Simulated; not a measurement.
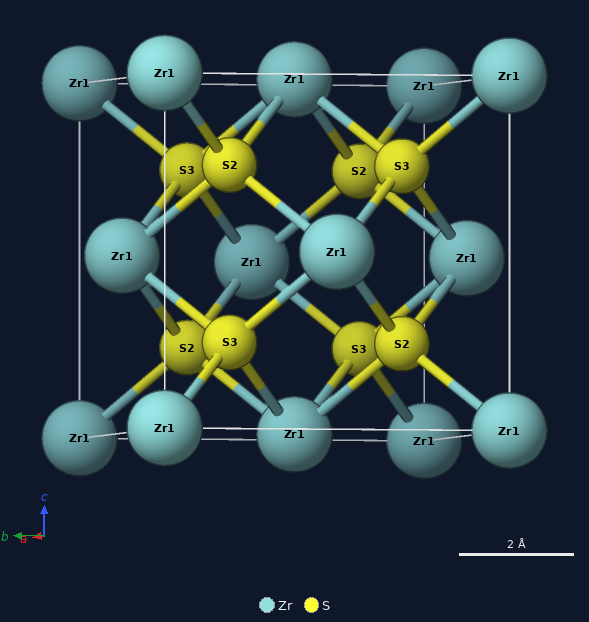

**Figure 1.** The structure as given in the input (ball-and-stick view of the cell 4 times as large as that of the calculation, set on its symmetry axes, seen at an oblique angle; atoms are numbered from 1 in the order of the input).

## What a change does: band-structure calculation on ZrS₂

System: ZrS₂ (Fm-3m, 3 atoms in the cell).
Method of the first run: DFT, r2SCAN, plane waves, PAW, no spin polarisation.

The structure was built on a prototype by a generator. The geometry comes from this level: r2SCAN. Text and figures count atoms from 1; the logs count them from 0 in places.

Input file, the first run:
```yaml
crystal:
  lattice:
    - [0.0, 3.1283643855, 3.1283643855]
    - [3.1283643855, 0.0, 3.1283643855]
    - [3.1283643855, 3.1283643855, 0.0]
  atoms:
    - { symbol: Zr, position: [0.0, 0.0, 0.0] }
    - { symbol: S, position: [0.25, 0.25, 0.25] }
    - { symbol: S, position: [0.75, 0.75, 0.75] }
kpoints:
  mp_grid: { grid: [8, 8, 8] }
  band_path:
    path:
      - [0.0, 0.0, 0.0]
      - [0.5, 0.0, 0.5]
      - [0.625, 0.25, 0.625]
      - [0.375, 0.375, 0.75]
      - [0.5, 0.5, 0.5]
      - [0.5, 0.25, 0.75]
      - [0.5, 0.05, 0.55]
      - [0.525, 0.05, 0.525]
    npoints: 1
hamiltonian:
  xc: r2scan
scf:
  occupations: { method: fermi_dirac, width: 0.02 }
  n_extra_bands: 4
output:
  forces: true
  stress: true
  eigenvalues: true
```

Launched with:
```bash
dft run input.yaml --threads 2 --pin off --max-ram 2764MiB --backend cpu --events-out ev --progress --plain --runs-dir out
```

Hardware: 2 threads of Arm Neoverse V1, 24 GiB of memory available, shared host.

Output, shortened to warnings, some set-up lines, iterations and results (the first run):
```
Basis set: ecut = 500 eV, 1471 PW (Γ), exchange–correlation on 144×144×144 points (64 copies of the dense FFT grid, shifted against one another)
Symmetry: 48 space group operations
k-points: 29 of 512
Initial density: superposition of atomic densities (neutral atoms: chi_scale 0, normalization atom), corrected by the library's trained network
[...]
SCF iter   1: F=—  HF=-6011.137200 eV  |F-HF|=—  |Δ(HF+E_count)|=         —  Δρ=1.09e-2  dr2=1.47e-1  dr2_τ=2.93e-2  ethr=1.77e-3  ⟨swp⟩=6.1  Hψ=2676  notcnv=0
SCF iter   2: F=—  HF=-6011.180115 eV  |F-HF|=—  |Δ(HF+E_count)|=   4.29e-2  Δρ=7.39e-3  dr2=5.81e-2  dr2_τ=1.19e-2  ethr=6.13e-4  ⟨swp⟩=3.8  Hψ=1220  notcnv=0
SCF iter   3: F=—  HF=-6011.167365 eV  |F-HF|=—  |Δ(HF+E_count)|=   1.28e-2  Δρ=2.45e-3  dr2=2.63e-3  dr2_τ=1.49e-4  ethr=2.42e-4  ⟨swp⟩=2.2  Hψ=754  notcnv=0
SCF iter   4: F=—  HF=-6011.168277 eV  |F-HF|=—  |Δ(HF+E_count)|=   9.12e-4  Δρ=5.47e-4  dr2=1.84e-4  dr2_τ=1.85e-5  ethr=1.09e-5  ⟨swp⟩=2.1  Hψ=752  notcnv=0
SCF iter   5: F=—  HF=-6011.168288 eV  |F-HF|=—  |Δ(HF+E_count)|=   1.02e-5  Δρ=1.14e-4  dr2=1.12e-5  dr2_τ=3.09e-7  ethr=7.65e-7  ⟨swp⟩=2.3  Hψ=659  notcnv=0
SCF iter   6: F=—  HF=-6011.168288 eV  |F-HF|=—  |Δ(HF+E_count)|=   6.47e-7  Δρ=1.25e-5  dr2=3.11e-8  dr2_τ=1.23e-8  ethr=4.17e-10  ⟨swp⟩=5.2  Hψ=2553  notcnv=0
SCF iter   7: F=-6011.168288 eV  HF=-6011.168288 eV  |F-HF|=1.34e-10  |Δ(HF+E_count)|=   6.31e-8  Δρ=1.26e-6  dr2=8.71e-10  dr2_τ=3.93e-11  ethr=1.30e-10  ⟨swp⟩=2.0  Hψ=1718  …
SCF 1 converged in 7 iterations: F = -6011.168288 eV  dr2 = 8.71e-10
NSCF: frozen V_eff on 8 k-points
SCF converged after 7 iterations
Free energy (F): -6011.168288 eV
Harris-Foulkes:  -6011.168288 eV  (|F-HF|=1.34e-10)
Internal energy: -6011.168228 eV  (E = F + TS)
E sigma→0 (E₀):  -6011.168258 eV
Entropy (-TS):   -0.000060 eV (-0.020 meV/atom)
Fermi energy:    10.024355 eV
--- Per-component energies (eV) ---
  E_band       = -140.884951
  E_kinetic    = 545.786843
  E_local      = -979.990711  (includes V_loc(G=0)·N_el)
  E_nonlocal   = 133.881072
  E_hartree    = 314.827252
  E_xc         = -340.732552
  E_vxc        = -401.579899  (∫ρ·V_xc dr)
  E_paw        = -4188.892655  (= ΣΔE_a)
  E_vpaw       = -89.608625  (= ΣTr[D̂ρ^β])
  E_aug_tail   = 0.000011  (compensation charges beyond the density's cutoff)
  E_vtau       = 20.972422  (kinetic-family band-sum trace: ∫τ·v_τ [+ j·A + Jᵃ·Aᵃ] dr)
  E_ewald      = -1495.663213
  E_core_change = -0.384275  (= ΣΔE_core)
  E_smearing   = -0.000060  (= −TS)
  E_closure    = -0.000000  (closes the sum)
  Σ components = -6011.168288   (vs F -6011.168288, Δ=0.00e0)
--- Forces (eV/Å), atoms counted from 1 ---
  atom   1  Zr    -0.00000000     0.00000000    -0.00000000
  atom   2  S      0.00000000    -0.00000000     0.00000000
  atom   3  S      0.00000000     0.00000000     0.00000000
  max |Σ_I F_I| component: 6.48e-17 eV/Å
--- Stress (GPa, compression-positive) ---
       -0.013212      -0.000000       0.000000
       -0.000000      -0.013212      -0.000000
        0.000000       0.000000      -0.013212
  P = ⅓ Tr σ = -0.0132 GPa (-0.132 kbar)
```

The second run used a changed input.

The two runs side by side:

| quantity | the first run | the second run |
| --- | --- | --- |
| outcome | converged | converged |
| free energy per atom (eV) | −2003.7228 | −1997.2695 |
| gap on the mesh (eV) | 0.13 | 0.00 |
| pressure (GPa) | −0.01 | 0.30 |
| largest force (eV/Å) | 0.000 | 0.000 |
| SCF iterations | 7 | 6 |
| irreducible k-points | 29 | 29 |
| plane waves at Γ | 1471 | 1243 |
| wall time (shared host) | 3.8 s | 1.3 s |

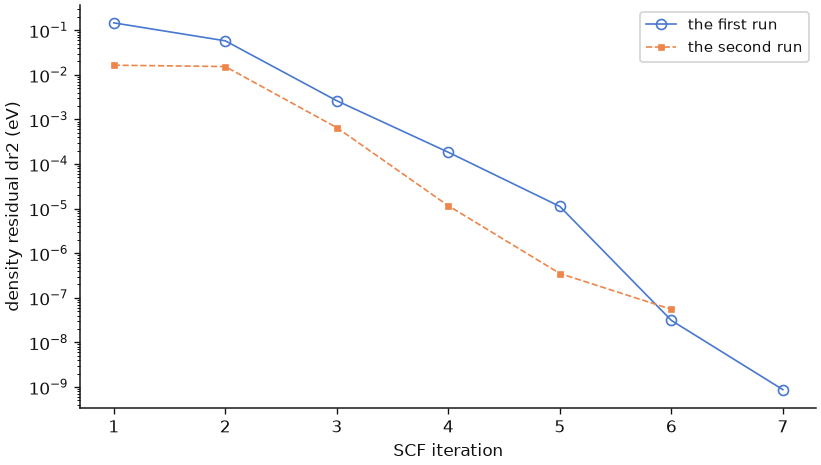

**Figure 2.** Convergence of the two runs: density residual dr2 against the SCF iteration. The first run takes 7 iterations in all, and the second run takes 6.

Which change of the input explains these differences?

The change (lines with − go, lines with + come):
```diff
-  xc: r2scan
+  xc: pbe
```

The total energies belong to different methods, so their difference says nothing on which is more stable or more accurate. The gap of 0.13 eV on the mesh closes. The pressure goes from −0.01 to 0.30 GPa. The functional changes from r2SCAN to PBE. The SCF takes 6 iterations against 7. The default cutoff goes from 500 to 420 eV with the change. The plane waves at Γ go from 1471 to 1243.

Output, shortened to warnings, some set-up lines, iterations and results (the second run):
```
Basis set: ecut = 420 eV, 1243 PW (Γ), exchange–correlation on 60×60×60 points (8 copies of the dense FFT grid, shifted against one another)
Symmetry: 48 space group operations
k-points: 29 of 512
Initial density: superposition of atomic densities (neutral atoms: chi_scale 0, normalization atom), corrected by the library's trained network
[...]
SCF iter   1: F=—  HF=-5991.809573 eV  |F-HF|=—  |Δ(HF+E_count)|=         —  Δρ=4.18e-3  dr2=1.65e-2  ethr=1.77e-3  ⟨swp⟩=6.3  Hψ=2597  notcnv=0
SCF iter   2: F=—  HF=-5991.810503 eV  |F-HF|=—  |Δ(HF+E_count)|=   9.30e-4  Δρ=3.64e-3  dr2=1.54e-2  ethr=6.86e-5  ⟨swp⟩=3.1  Hψ=1074  notcnv=0
SCF iter   3: F=—  HF=-5991.807687 eV  |F-HF|=—  |Δ(HF+E_count)|=   2.82e-3  Δρ=1.24e-3  dr2=6.57e-4  ethr=6.43e-5  ⟨swp⟩=2.0  Hψ=737  notcnv=0
SCF iter   4: F=—  HF=-5991.808475 eV  |F-HF|=—  |Δ(HF+E_count)|=   7.88e-4  Δρ=2.02e-4  dr2=1.16e-5  ethr=2.74e-6  ⟨swp⟩=2.0  Hψ=742  notcnv=0
SCF iter   5: F=—  HF=-5991.808579 eV  |F-HF|=—  |Δ(HF+E_count)|=   1.04e-4  Δρ=3.38e-5  dr2=3.51e-7  ethr=4.84e-8  ⟨swp⟩=2.2  Hψ=749  notcnv=0
SCF iter   6: F=-5991.808581 eV  HF=-5991.808581 eV  |F-HF|=1.14e-8  |Δ(HF+E_count)|=   1.99e-6  Δρ=9.74e-6  dr2=5.51e-8  ethr=4.17e-10  ⟨swp⟩=6.1  Hψ=2240  notcnv=0
SCF 1 converged in 6 iterations: F = -5991.808581 eV  dr2 = 5.51e-8
NSCF: frozen V_eff on 8 k-points
SCF converged after 6 iterations
Free energy (F): -5991.808581 eV
Harris-Foulkes:  -5991.808581 eV  (|F-HF|=1.14e-8)
Internal energy: -5991.808053 eV  (E = F + TS)
E sigma→0 (E₀):  -5991.808317 eV
Entropy (-TS):   -0.000528 eV (-0.176 meV/atom)
Fermi energy:    9.992761 eV
--- Per-component energies (eV) ---
  E_band       = -124.776959
  E_kinetic    = 546.703605
  E_local      = -983.817622  (includes V_loc(G=0)·N_el)
  E_nonlocal   = 134.936376
  E_hartree    = 316.999415
  E_xc         = -357.230562
  E_vxc        = -367.539332  (∫ρ·V_xc dr)
  E_paw        = -4153.736078  (= ΣΔE_a)
  E_vpaw       = -89.059436  (= ΣTr[D̂ρ^β])
  E_aug_tail   = 0.000025  (compensation charges beyond the density's cutoff)
  E_ewald      = -1495.663213
  E_smearing   = -0.000528  (= −TS)
  E_closure    = 0.000000  (closes the sum)
  Σ components = -5991.808581   (vs F -5991.808581, Δ=0.00e0)
--- Forces (eV/Å), atoms counted from 1 ---
  atom   1  Zr    -0.00000000     0.00000000     0.00000000
  atom   2  S      0.00000000     0.00000000     0.00000000
  atom   3  S      0.00000000     0.00000000     0.00000000
  max |Σ_I F_I| component: 5.55e-17 eV/Å
--- Stress (GPa, compression-positive) ---
        0.301541       0.000000      -0.000000
        0.000000       0.301541      -0.000000
       -0.000000      -0.000000       0.301541
  P = ⅓ Tr σ = 0.3015 GPa (3.015 kbar)
```
